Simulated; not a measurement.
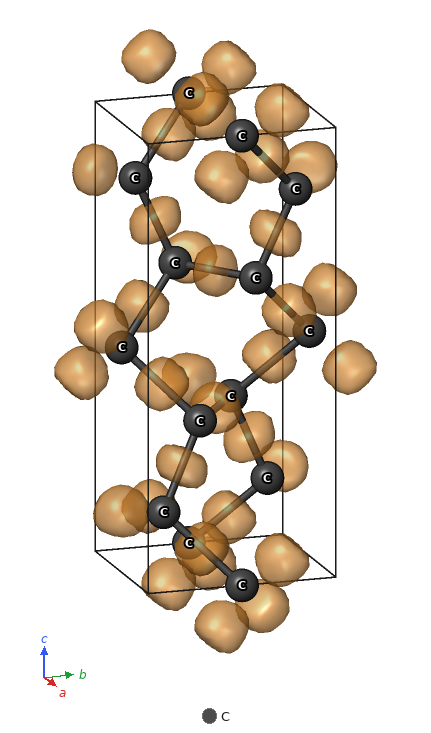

Figure. C. Isosurface of the ELF at 0.8 (orange), seen slightly off an axis. Only the valence region is drawn (cores and ρ < 0.01 e/Å³ removed). Sticks mark near contacts.

Space group Pnnn; a structure generated by program, which may or may not match a known phase.

Method: DFT PBE, scalar-relativistic, plane waves, PAW.

Core electrons are frozen (PAW), and the valence fields are smoothed inside the atomic spheres.

```
C
1.0
     2.59032    0.00000    0.00000
     0.00000    3.03183    0.00000
     0.00000    0.00000    7.15000
C
10
Direct
  0.00000 0.50000 0.00000
  0.50000 0.00000 0.50000
  0.73486 0.35155 0.34664
  0.26514 0.35155 0.65336
  0.73486 0.64845 0.65336
  0.26514 0.64845 0.34664
  0.76514 0.14845 0.15336
  0.23486 0.14845 0.84664
  0.76514 0.85155 0.84664
  0.23486 0.85155 0.15336
```

Question: What do the ELF domains correspond to?

Answer: At this value the surface marks out 20 regions between bonded C–C atoms (shared pairs), counted in one cell of 10 atoms. Regions shared between cells count once.

Values along some short contacts:
C–C (1.51 Å): the ELF peaks at about 0.95 between the atoms: a covalent bond. C–C (1.64 Å): the ELF peaks at about 0.95 between the atoms; a covalent bond.

Question: Metal or insulator at this level of theory?

Answer: It is gapped, with a Kohn–Sham gap of 3.7 eV on the k-point mesh (the band edges may lie off the mesh, which would make the gap smaller).

The PBE cell relaxation behind this (10 atoms in its input) took 39 s of wall time on one thread of Arm Neoverse V1, with a peak memory of 0.38 GiB. The command was `dft run input.yaml --threads 1 --pin off --max-ram 2560MiB --backend cpu --events-out ev --progress --plain --runs-dir out`. The host was shared, and the program was a development build.
